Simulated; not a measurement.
# YAs: response at fixed volumes, part 2 of 2

This session takes YAs and sets out to find the volume at zero pressure and see how it responds at chosen volumes.

DFT LDA, scalar-relativistic, plane waves, PAW. This is a trial structure built by rule; it need not be a known or stable form of this composition.

## (7) A look at that input

The run converged and reported no error, with warnings (cutoff below recommended). Its log warns: «basis.ecutwfc = 120 eV is below the records' recommended 420 eV ...»

In the input, basis.ecutwfc is 120 eV. The basis cutoff is far too low: the plane waves can't represent the orbitals near the cores. The potentials' recommended cutoff is 420 eV.

To undo it: set basis.ecutwfc to 420.

| run | ending | energy change | pressure (GPa) | gap (eV) | force (eV/Å) | cycles | time |
| --- | --- | --- | --- | --- | --- | --- | --- |
| step 5 | converged | 0 | -3.5 | 0.00 | 0.00 | 6 | 1.9 s |
| altered | converged | +34.93 eV/atom | -2.9 | 0.00 | 0.00 | 8 | 0.68 s |

Changing the cutoff moves the energy by +34.93 eV/atom, and the pressure goes from -3.5 to -2.9 GPa. The lower cutoff gives the higher energy: the smaller basis describes the state less well. The log warns that the cutoff is under what these potentials recommend, so the shift is basis error. Cost: 8 SCF cycles against 6, 0.68 s against 1.9 s.

## (8) Phonons at Γ at 1.042 V0

input.yaml reads:

```yaml
crystal:
  lattice:
    - [0.0, 2.8902, 2.8902]
    - [2.8902, 0.0, 2.8902]
    - [2.8902, 2.8902, 0.0]
  atoms:
    - { symbol: "Y", position: [0.0, 0.0, 0.0] }
    - { symbol: As, position: [0.5, 0.5, 0.5] }
basis:
  ecutwfc: 420
kpoints:
  mp_grid: { grid: [12, 12, 12] }
hamiltonian:
  xc: lda
scf:
  occupations: { method: fermi_dirac, width: 0.15 }
output:
  eigenvalues: true
phonons:
  method: dfpt
  eigenvectors: true
```

Launch:

```bash
$ dft run input.yaml --threads 1 --pin off --max-ram 1228MiB --backend cpu --events-out ev --progress --plain --runs-dir out
```

Output:

```text
Warning: RAYON_NUM_THREADS=1 ignored (pool sized by the plan → 1); use --threads N
band count auto-derived: 18 (N_el = 26.0; filled up to band 13; 17 by the electrons, moments and atoms)
Engine: dft, x86_64-unknown-linux-gnu
Pseudopotentials: kind: paw
Pseudopotential: Y, paw, valence charge 11, recommended cutoff 420 eV (normal), Y.paw
Pseudopotential: As, paw, valence charge 15, recommended cutoff 420 eV (normal), As.paw
Functional definition: SPW92
  exchange = slater_x
  correlation = pw_c
Crystal: 2 atoms, lattice volume = 48.285 Å³
Basis set: ecut = 420 eV, 941 PW (Γ), exchange–correlation on 60×60×60 points (8 copies of the dense FFT grid, shifted against one another)
Bands: 18, of which v1, the nominal top of the filled ones, is band 13 counted from 1 (12 counted from 0)
Symmetry: 48 space group operations
k-points: 163 of 1728 (irreducible under 8 space group operations, time reversal used)
Non-local potential: Y, projectors of the file, l = 0: 3, l = 1: 2, l = 2: 2, l = 3: 1
Non-local potential: As, projectors of the file, l = 0: 2, l = 1: 2, l = 2: 3, l = 3: 1
PAW form: soft (Blöchl's): semilocal exchange-correlation on the pseudo side does not see the compensation charge
PAW frozen core: Y, regenerated for the run's functional, and the local potential with it (the file was generated under x = pbe(κ = 0.804, μ = 0.2195149727645171), c = pbe(β = 0.06672455060314922))
PAW frozen core: As, regenerated for the run's functional, and the local potential with it (the file was generated under x = pbe(κ = 0.804, μ = 0.2195149727645171), c = pbe(β = 0.06672455060314922))
PAW one-centre angular grid: Y, 590 points (default); XC on 64 Gauss nodes
PAW one-centre angular grid: As, 590 points (default); XC on 64 Gauss nodes
Initial density: superposition of atomic densities (neutral atoms: chi_scale 0, normalization atom), corrected by the library's trained network
Initial wavefunctions: pseudopotential atomic-orbital guess
Functional: x = slater, c = lda
SCF iter   1: F=—  HF=-8522.475462 eV  |F-HF|=—  |Δ(HF+E_count)|=         —  Δρ=4.89e-3  dr2=4.11e-3  ethr=1.77e-3  ⟨swp⟩=5.7  Hψ=13898  notcnv=0
preconditioner: auto → Kerker (q_TF=auto, 2.461 Å⁻¹)  [metal: Δε(μ)=0.184 eV  Ē_g=7.827 eV  σ=0.150 eV  W_gap=0.29  n_scr=14 (ndim 8)  ℏωp=15.1 eV  f_vac=0.000  D(μ)=0.25/eV (n_scr^D=0)]
SCF iter   2: F=—  HF=-8522.473833 eV  |F-HF|=—  |Δ(HF+E_count)|=   1.63e-3  Δρ=2.67e-3  dr2=1.33e-3  ethr=1.58e-5  ⟨swp⟩=2.4  Hψ=5751  notcnv=0
SCF iter   3: F=—  HF=-8522.473605 eV  |F-HF|=—  |Δ(HF+E_count)|=   2.28e-4  Δρ=3.75e-4  dr2=5.67e-5  ethr=5.10e-6  ⟨swp⟩=2.7  Hψ=4969  notcnv=0
SCF iter   4: F=—  HF=-8522.473594 eV  |F-HF|=—  |Δ(HF+E_count)|=   1.10e-5  Δρ=1.41e-4  dr2=8.08e-6  ethr=2.18e-7  ⟨swp⟩=2.0  Hψ=4048  notcnv=0
SCF iter   5: F=—  HF=-8522.473592 eV  |F-HF|=—  |Δ(HF+E_count)|=   1.71e-6  Δρ=2.75e-5  dr2=5.31e-7  ethr=3.11e-8  ⟨swp⟩=2.0  Hψ=4879  notcnv=0
SCF iter   6: F=—  HF=-8522.473591 eV  |F-HF|=—  |Δ(HF+E_count)|=   1.59e-6  Δρ=1.04e-5  dr2=6.96e-8  ethr=2.04e-9  ⟨swp⟩=2.0  Hψ=4899  notcnv=0
SCF iter   7: F=—  HF=-8522.473591 eV  |F-HF|=—  |Δ(HF+E_count)|=   1.67e-8  Δρ=2.35e-6  dr2=3.71e-9  ethr=2.68e-10  ⟨swp⟩=2.5  Hψ=3861  notcnv=0
SCF iter   8: F=—  HF=-8522.473591 eV  |F-HF|=—  |Δ(HF+E_count)|=  4.91e-11  Δρ=7.03e-7  dr2=2.40e-10  ethr=1.43e-11  ⟨swp⟩=2.2  Hψ=5067  notcnv=0
SCF iter   9: F=-8522.473591 eV  HF=-8522.473591 eV  |F-HF|=0.00e0  |Δ(HF+E_count)|=  6.73e-11  Δρ=9.40e-8  dr2=3.08e-12  ethr=1.00e-12  ⟨swp⟩=4.0  Hψ=13257  notcnv=0
SCF 1 converged in 9 iterations: F = -8522.473591 eV  dr2 = 3.08e-12
DFPT response loops at Γ: preconditioner auto → Kerker (q_TF=auto, 2.461 Å⁻¹) (partly filled bands, converged f_vac=0.000); β = 1.00, the filter's whole step (`scf.mixing.beta` (0.50) is not read by the response loops under this deck's `scf.mixing.preconditioner`; to damp them name `kerker` or `kerker_dos`, under which they read `scf.mixing.beta`, and type it under 1.00, their step now; both keys bind the ground state too); Broyden in place of MSR1
SCF converged after 9 iterations
Free energy (F): -8522.473591 eV
Harris-Foulkes:  -8522.473591 eV  (|F-HF|=0.00e0)
Internal energy: -8522.453074 eV  (E = F + TS)
E sigma→0 (E₀):  -8522.463332 eV
Entropy (-TS):   -0.020517 eV (-10.259 meV/atom)
Fermi energy:    10.457015 eV
--- Per-component energies (eV) ---
  E_band       = -324.007363
  E_kinetic    = 410.875249
  E_local      = -2326.206738  (includes V_loc(G=0)·N_el)
  E_nonlocal   = -611.905026
  E_hartree    = 1156.674856
  E_xc         = -252.342104
  E_vxc        = -280.317056  (∫ρ·V_xc dr)
  E_paw        = -4478.130736  (= ΣΔE_a)
  E_vpaw       = 170.196532  (= ΣTr[D̂ρ^β])
  E_aug_tail   = 0.000012  (compensation charges beyond the density's cutoff)
  E_ewald      = -2423.823401
  E_core_change = 2.404816  (= ΣΔE_core)
  E_smearing   = -0.020517  (= −TS)
  E_closure    = -0.000000  (closes the sum)
  Σ components = -8522.473591   (vs F -8522.473591, Δ=0.00e0)
--- Band table (eV; the first three rows and the last of 163) ---
  k-point 0: bands = ["-31.7438", "-24.0715", "-24.0715", "-24.0561", "-24.0561", "-24.0561", "-11.7331", "-11.7331", "-11.7331", "-0.5655", "10.9856", "10.9856", "10.9856", "11.8173", "11.8173", "11.8173", "12.6315", "12.6315"]
  k-point 1: bands = ["-31.7429", "-24.0716", "-24.0716", "-24.0561", "-24.0560", "-24.0560", "-11.7488", "-11.7340", "-11.7340", "-0.4868", "10.2259", "10.5299", "10.5299", "11.9812", "11.9812", "12.0971", "13.1556", "13.1556"]
  k-point 2: bands = ["-31.7404", "-24.0717", "-24.0717", "-24.0560", "-24.0559", "-24.0559", "-11.7915", "-11.7365", "-11.7365", "-0.2629", "9.0532", "9.8411", "9.8411", "12.2966", "12.2966", "12.3037", "14.2104", "14.2104"]
  k-point 162: bands = ["-31.7262", "-24.0717", "-24.0698", "-24.0556", "-24.0556", "-24.0546", "-11.8580", "-11.8580", "-11.8105", "0.6340", "8.0946", "8.0946", "8.1432", "13.2173", "13.2173", "14.2799", "14.9314", "15.1949"]
--- Phonons (Γ-DFPT): 2 representative perturbations + reference, on 163 of 1728 k-points (Σ response iterations 6) ---
  k mesh reduced under 8 symmetry operations, with k and −k counted as one. Each operation leaves every solved perturbation unchanged. A smaller set is not used because it would not reduce the number of displacements times k-points to solve
  ASR residual: 9.229e-5 → 0.000e0 eV/Å²; symmetrization residual: 1.679e-5 eV/Å²
  ASR residual per site (eV/Å²): 9.23e-5 8.66e-5
  Γ frequencies (cm⁻¹): 0.00 0.00 0.00 178.47 178.47 178.47
  non-analytic LO–TO correction: not included (Born effective charges unavailable; polar crystals: no LO–TO splitting at Γ)
```

Wall time 22 s (1 thread of Intel Xeon 6975P-C (Granite Rapids), shared host); peak memory 0.7 GiB.

The optical modes at Γ, the three translations left out (i: imaginary):

| cm⁻¹ | THz | modes |
| --- | --- | --- |
| 178 | 5.35 | 3 |

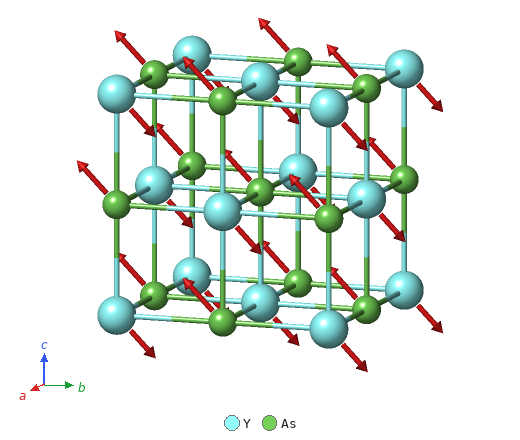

Displacements in the lowest optical mode (178 cm⁻¹), as red arrows in proportion to each atom's move. It is one member of a degenerate level, so its direction within the level is arbitrary.

## (9) Single point at 0.876 V0

input.yaml reads:

```yaml
crystal:
  lattice:
    - [0.0, 2.7278, 2.7278]
    - [2.7278, 0.0, 2.7278]
    - [2.7278, 2.7278, 0.0]
  atoms:
    - { symbol: "Y", position: [0.0, 0.0, 0.0] }
    - { symbol: As, position: [0.5, 0.5, 0.5] }
basis:
  ecutwfc: 420
kpoints:
  mp_grid: { grid: [14, 14, 14] }
hamiltonian:
  xc: lda
scf:
  occupations: { method: fermi_dirac, width: 0.15 }
output:
  forces: true
  stress: true
  eigenvalues: true
```

Launch:

```bash
$ dft run input.yaml --threads 1 --pin off --max-ram 1228MiB --backend cpu --events-out ev --progress --plain --runs-dir out
```

Output:

```text
Warning: RAYON_NUM_THREADS=1 ignored (pool sized by the plan → 1); use --threads N
band count auto-derived: 18 (N_el = 26.0; filled up to band 13; 17 by the electrons, moments and atoms)
[... 7 set-up lines as earlier in the session ...]
Crystal: 2 atoms, lattice volume = 40.595 Å³
Basis set: ecut = 420 eV, 821 PW (Γ)
Bands: 18, of which v1, the nominal top of the filled ones, is band 13 counted from 1 (12 counted from 0)
[... 1 set-up line as earlier in the session ...]
Space group: Fm-3m (ITA 225), of the structure as read, at distance tolerance 3.4e-5 Å
k-points: 104 of 2744
[... 10 set-up lines as earlier in the session ...]
SCF iter   1: F=—  HF=-8522.266899 eV  |F-HF|=—  |Δ(HF+E_count)|=         —  Δρ=4.99e-3  dr2=3.37e-3  ethr=1.77e-3  ⟨swp⟩=5.3  Hψ=9057  notcnv=0
preconditioner: auto → Kerker (q_TF=auto, 2.533 Å⁻¹)  [metal: Δε(μ)=0.113 eV  Ē_g=8.727 eV  σ=0.150 eV  W_gap=0.18  n_scr=14 (ndim 8)  ℏωp=16.5 eV  f_vac=0.000  D(μ)=0.28/eV (n_scr^D=0)]
SCF iter   2: F=—  HF=-8522.265255 eV  |F-HF|=—  |Δ(HF+E_count)|=   1.64e-3  Δρ=2.79e-3  dr2=1.17e-3  ethr=1.30e-5  ⟨swp⟩=2.3  Hψ=3598  notcnv=0
SCF iter   3: F=—  HF=-8522.265033 eV  |F-HF|=—  |Δ(HF+E_count)|=   2.23e-4  Δρ=3.91e-4  dr2=4.84e-5  ethr=4.49e-6  ⟨swp⟩=3.0  Hψ=3223  notcnv=0
SCF iter   4: F=—  HF=-8522.265025 eV  |F-HF|=—  |Δ(HF+E_count)|=   7.32e-6  Δρ=8.60e-5  dr2=4.11e-6  ethr=1.86e-7  ⟨swp⟩=2.0  Hψ=3117  notcnv=0
SCF iter   5: F=—  HF=-8522.265018 eV  |F-HF|=—  |Δ(HF+E_count)|=   7.05e-6  Δρ=5.66e-5  dr2=1.38e-6  ethr=1.58e-8  ⟨swp⟩=2.0  Hψ=3124  notcnv=0
SCF iter   6: F=—  HF=-8522.265017 eV  |F-HF|=—  |Δ(HF+E_count)|=   1.49e-6  Δρ=1.98e-5  dr2=2.17e-7  ethr=5.32e-9  ⟨swp⟩=2.0  Hψ=3116  notcnv=0
SCF iter   7: F=-8522.265017 eV  HF=-8522.265017 eV  |F-HF|=6.03e-9  |Δ(HF+E_count)|=   1.50e-7  Δρ=5.67e-6  dr2=1.63e-8  ethr=3.85e-10  ⟨swp⟩=4.3  Hψ=6548  notcnv=0
SCF 1 converged in 7 iterations: F = -8522.265017 eV  dr2 = 1.63e-8
SCF converged after 7 iterations
Free energy (F): -8522.265017 eV
Harris-Foulkes:  -8522.265017 eV  (|F-HF|=6.03e-9)
Internal energy: -8522.243041 eV  (E = F + TS)
E sigma→0 (E₀):  -8522.254029 eV
Entropy (-TS):   -0.021976 eV (-10.988 meV/atom)
Fermi energy:    12.881164 eV
--- Per-component energies (eV) ---
  E_band       = -257.738106
  E_kinetic    = 419.311205
  E_local      = -2109.419177  (includes V_loc(G=0)·N_el)
  E_nonlocal   = -611.583787
  E_hartree    = 1079.106762
  E_xc         = -255.883815
  E_vxc        = -284.901674  (∫ρ·V_xc dr)
  E_paw        = -4478.052948  (= ΣΔE_a)
  E_vpaw       = 170.644841  (= ΣTr[D̂ρ^β])
  E_aug_tail   = 0.000011  (compensation charges beyond the density's cutoff)
  E_ewald      = -2568.126107
  E_core_change = 2.404816  (= ΣΔE_core)
  E_smearing   = -0.021976  (= −TS)
  E_closure    = 0.000000  (closes the sum)
  Σ components = -8522.265017   (vs F -8522.265017, Δ=0.00e0)
--- Forces (eV/Å), atoms counted from 1 ---
  atom   1  Y     -0.00000000     0.00000000     0.00000000
  atom   2  As     0.00000000    -0.00000000    -0.00000000
  max |Σ_I F_I| component: 2.01e-30 eV/Å
--- Stress (GPa, compression-positive) ---
       14.746951       0.000000       0.000000
        0.000000      14.746951      -0.000000
        0.000000       0.000000      14.746951
  P = ⅓ Tr σ = 14.7470 GPa (147.470 kbar)
--- Band table (eV; the first three rows and the last of 104) ---
  k-point 0: bands = ["-28.5895", "-21.6843", "-21.6843", "-21.6606", "-21.6606", "-21.6606", "-8.6237", "-8.6237", "-8.6237", "1.2744", "13.7163", "13.7163", "13.7163", "14.2570", "14.2570", "14.2570", "15.3408", "15.3408"]
  k-point 1: bands = ["-28.5877", "-21.6844", "-21.6844", "-21.6606", "-21.6605", "-21.6605", "-8.6493", "-8.6248", "-8.6248", "1.3571", "12.9707", "13.2111", "13.2111", "14.4338", "14.4338", "14.6466", "15.8791", "15.8791"]
  k-point 2: bands = ["-28.5828", "-21.6847", "-21.6847", "-21.6605", "-21.6603", "-21.6603", "-8.7200", "-8.6278", "-8.6278", "1.5952", "11.8573", "12.4672", "12.4672", "14.7288", "14.7288", "14.9306", "16.9497", "16.9497"]
  k-point 103: bands = ["-28.5458", "-21.6849", "-21.6785", "-21.6601", "-21.6591", "-21.6573", "-8.9028", "-8.8535", "-8.7841", "2.7876", "10.3162", "10.4298", "10.5385", "15.4449", "16.6260", "17.5996", "18.2723", "18.8755"]
```

Run time: 2.3 s. Hardware: 1 thread of Intel Xeon 6975P-C (Granite Rapids), shared host; peak memory 0.41 GiB.

## (10) Phonons at Γ at 0.876 V0

Edit input.yaml of step 9 so:

```diff
@@ -17,4 +17,5 @@
 output:
-  forces: true
-  stress: true
   eigenvalues: true
+phonons:
+  method: dfpt
+  eigenvectors: true
```

Launch:

```bash
$ dft run input.yaml --threads 1 --pin off --max-ram 1228MiB --backend cpu --events-out ev --progress --plain --runs-dir out
```

Output:

```text
Warning: RAYON_NUM_THREADS=1 ignored (pool sized by the plan → 1); use --threads N
band count auto-derived: 18 (N_el = 26.0; filled up to band 13; 17 by the electrons, moments and atoms)
[... 7 set-up lines as earlier in the session ...]
Crystal: 2 atoms, lattice volume = 40.595 Å³
Basis set: ecut = 420 eV, 821 PW (Γ), exchange–correlation on 54×54×54 points (8 copies of the dense FFT grid, shifted against one another)
Bands: 18, of which v1, the nominal top of the filled ones, is band 13 counted from 1 (12 counted from 0)
[... 1 set-up line as earlier in the session ...]
k-points: 244 of 2744 (irreducible under 8 space group operations, time reversal used)
[... 10 set-up lines as earlier in the session ...]
SCF iter   1: F=—  HF=-8522.266911 eV  |F-HF|=—  |Δ(HF+E_count)|=         —  Δρ=4.99e-3  dr2=3.38e-3  ethr=1.77e-3  ⟨swp⟩=5.3  Hψ=21348  notcnv=0
preconditioner: auto → Kerker (q_TF=auto, 2.533 Å⁻¹)  [metal: Δε(μ)=0.113 eV  Ē_g=8.727 eV  σ=0.150 eV  W_gap=0.18  n_scr=14 (ndim 8)  ℏωp=16.5 eV  f_vac=0.000  D(μ)=0.28/eV (n_scr^D=0)]
SCF iter   2: F=—  HF=-8522.265254 eV  |F-HF|=—  |Δ(HF+E_count)|=   1.66e-3  Δρ=2.78e-3  dr2=1.16e-3  ethr=1.30e-5  ⟨swp⟩=2.3  Hψ=8440  notcnv=0
SCF iter   3: F=—  HF=-8522.265033 eV  |F-HF|=—  |Δ(HF+E_count)|=   2.21e-4  Δρ=3.92e-4  dr2=4.86e-5  ethr=4.48e-6  ⟨swp⟩=3.0  Hψ=7568  notcnv=0
SCF iter   4: F=—  HF=-8522.265027 eV  |F-HF|=—  |Δ(HF+E_count)|=   5.59e-6  Δρ=9.06e-5  dr2=4.44e-6  ethr=1.87e-7  ⟨swp⟩=2.0  Hψ=7322  notcnv=0
SCF iter   5: F=—  HF=-8522.265019 eV  |F-HF|=—  |Δ(HF+E_count)|=   8.55e-6  Δρ=5.50e-5  dr2=1.31e-6  ethr=1.71e-8  ⟨swp⟩=2.0  Hψ=7332  notcnv=0
SCF iter   6: F=—  HF=-8522.265017 eV  |F-HF|=—  |Δ(HF+E_count)|=   1.72e-6  Δρ=1.80e-5  dr2=1.87e-7  ethr=5.04e-9  ⟨swp⟩=2.0  Hψ=7319  notcnv=0
SCF iter   7: F=—  HF=-8522.265017 eV  |F-HF|=—  |Δ(HF+E_count)|=   8.46e-8  Δρ=5.46e-6  dr2=1.41e-8  ethr=7.19e-10  ⟨swp⟩=2.0  Hψ=7324  notcnv=0
SCF iter   8: F=—  HF=-8522.265017 eV  |F-HF|=—  |Δ(HF+E_count)|=   2.70e-9  Δρ=8.80e-7  dr2=3.38e-10  ethr=5.42e-11  ⟨swp⟩=2.5  Hψ=6604  notcnv=0
SCF iter   9: F=-8522.265017 eV  HF=-8522.265017 eV  |F-HF|=7.28e-12  |Δ(HF+E_count)|=  4.00e-11  Δρ=1.17e-7  dr2=5.08e-12  ethr=1.00e-12  ⟨swp⟩=4.4  Hψ=19261  notcnv=0
SCF 1 converged in 9 iterations: F = -8522.265017 eV  dr2 = 5.08e-12
DFPT response loops at Γ: preconditioner auto → Kerker (q_TF=auto, 2.533 Å⁻¹) (partly filled bands, converged f_vac=0.000); β = 1.00, the filter's whole step (`scf.mixing.beta` (0.50) is not read by the response loops under this deck's `scf.mixing.preconditioner`; to damp them name `kerker` or `kerker_dos`, under which they read `scf.mixing.beta`, and type it under 1.00, their step now; both keys bind the ground state too); Broyden in place of MSR1
SCF converged after 9 iterations
Free energy (F): -8522.265017 eV
Harris-Foulkes:  -8522.265017 eV  (|F-HF|=7.28e-12)
Internal energy: -8522.243041 eV  (E = F + TS)
E sigma→0 (E₀):  -8522.254029 eV
Entropy (-TS):   -0.021976 eV (-10.988 meV/atom)
Fermi energy:    12.881207 eV
--- Per-component energies (eV) ---
  E_band       = -257.734917
  E_kinetic    = 419.310517
  E_local      = -2109.417265  (includes V_loc(G=0)·N_el)
  E_nonlocal   = -611.583419
  E_hartree    = 1079.105363
  E_xc         = -255.883626
  E_vxc        = -284.901442  (∫ρ·V_xc dr)
  E_paw        = -4478.053332  (= ΣΔE_a)
  E_vpaw       = 170.646042  (= ΣTr[D̂ρ^β])
  E_aug_tail   = 0.000011  (compensation charges beyond the density's cutoff)
  E_ewald      = -2568.126107
  E_core_change = 2.404816  (= ΣΔE_core)
  E_smearing   = -0.021976  (= −TS)
  E_closure    = 0.000000  (closes the sum)
  Σ components = -8522.265017   (vs F -8522.265017, Δ=0.00e0)
--- Band table (eV; the first three rows and the last of 244) ---
  k-point 0: bands = ["-28.5893", "-21.6842", "-21.6842", "-21.6605", "-21.6605", "-21.6605", "-8.6236", "-8.6236", "-8.6236", "1.2745", "13.7163", "13.7163", "13.7163", "14.2571", "14.2571", "14.2571", "15.3409", "15.3409"]
  k-point 1: bands = ["-28.5876", "-21.6843", "-21.6843", "-21.6604", "-21.6604", "-21.6604", "-8.6492", "-8.6246", "-8.6246", "1.3572", "12.9707", "13.2112", "13.2112", "14.4339", "14.4339", "14.6467", "15.8792", "15.8792"]
  k-point 2: bands = ["-28.5827", "-21.6846", "-21.6846", "-21.6604", "-21.6601", "-21.6601", "-8.7199", "-8.6276", "-8.6276", "1.5953", "11.8573", "12.4672", "12.4672", "14.7288", "14.7288", "14.9306", "16.9497", "16.9497"]
  k-point 243: bands = ["-28.5456", "-21.6847", "-21.6783", "-21.6599", "-21.6589", "-21.6571", "-8.9027", "-8.8534", "-8.7839", "2.7877", "10.3162", "10.4298", "10.5385", "15.4450", "16.6261", "17.5997", "18.2723", "18.8756"]
--- Phonons (Γ-DFPT): 2 representative perturbations + reference, on 244 of 2744 k-points (Σ response iterations 6) ---
  k mesh reduced under 8 symmetry operations, with k and −k counted as one. Each operation leaves every solved perturbation unchanged. A smaller set is not used because it would not reduce the number of displacements times k-points to solve
  ASR residual: 2.490e-4 → 0.000e0 eV/Å²; symmetrization residual: 7.327e-6 eV/Å²
  ASR residual per site (eV/Å²): 2.49e-4 1.04e-4
  Γ frequencies (cm⁻¹): 0.00 0.00 0.00 246.81 246.81 246.81
  non-analytic LO–TO correction: not included (Born effective charges unavailable; polar crystals: no LO–TO splitting at Γ)
```

Wall time 28 s (1 thread of Intel Xeon 6975P-C (Granite Rapids), shared host); peak memory 0.81 GiB.

The optical modes at Γ, the three translations left out (i: imaginary):

| cm⁻¹ | meV | modes |
| --- | --- | --- |
| 247 | 30.6 | 3 |

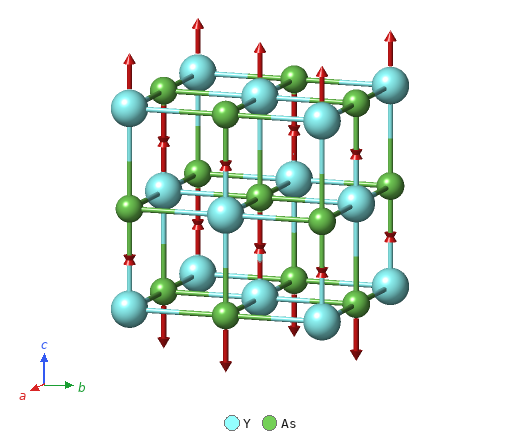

Displacements in the lowest optical mode (247 cm⁻¹), as red arrows in proportion to each atom's move. It is one member of a degenerate level, so its direction within the level is arbitrary.

## (11) The volumes side by side

Pressures: 14.7, -3.5 GPa. Modes by rank, without the LO field; the k mesh follows the cell.

|  | 0.876 V0 | 1.042 V0 |
| --- | --- | --- |
| volume (Å³/atom) | 20.30 | 24.14 |
| gap on the mesh (eV) | 0.00 | 0.00 |
| mode 1 (cm⁻¹) | 247 | 178 |

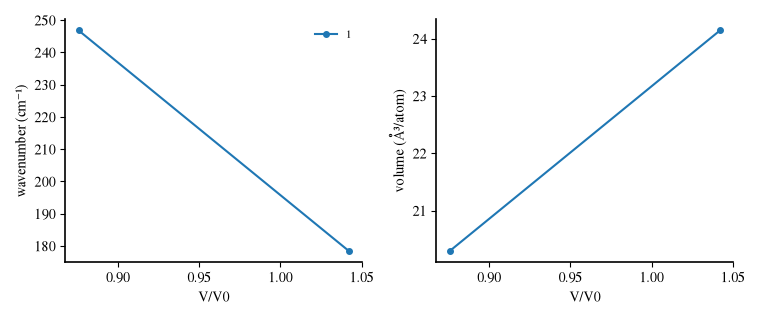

Optical modes at Γ by rank (imaginary ones below zero) and volume.

## (12) What came out

This closing draws on all 2 parts.

| quantity | value |
| --- | --- |
| reference volume V0, last point of the coarse search | 23.17 Å³/atom at 0.0 GPa |
| pressure, gap at 1.042 V0 | -3.5 GPa, none (metal) |
| optical modes at Γ at 1.042 V0 | 178 cm⁻¹ |
| pressure, gap at 0.876 V0 | 14.7 GPa, none (metal) |
| optical modes at Γ at 0.876 V0 | 247 cm⁻¹ |
| step 6, run with ecutwfc 120 eV (against step 5) | converged, 8 SCF cycles; not a sound result |

In words: All optical modes at Γ at 1.042 V0 are real, so no distortion that keeps the cell lowers the energy to second order; that says nothing of other wave vectors. All optical modes at Γ at 0.876 V0 are real. From the smallest to the largest volume the highest mode goes from 247 to 178 cm⁻¹ and the lowest from 247 to 178 cm⁻¹. In a metal such response values depend on mesh and smearing, which were not converged here.
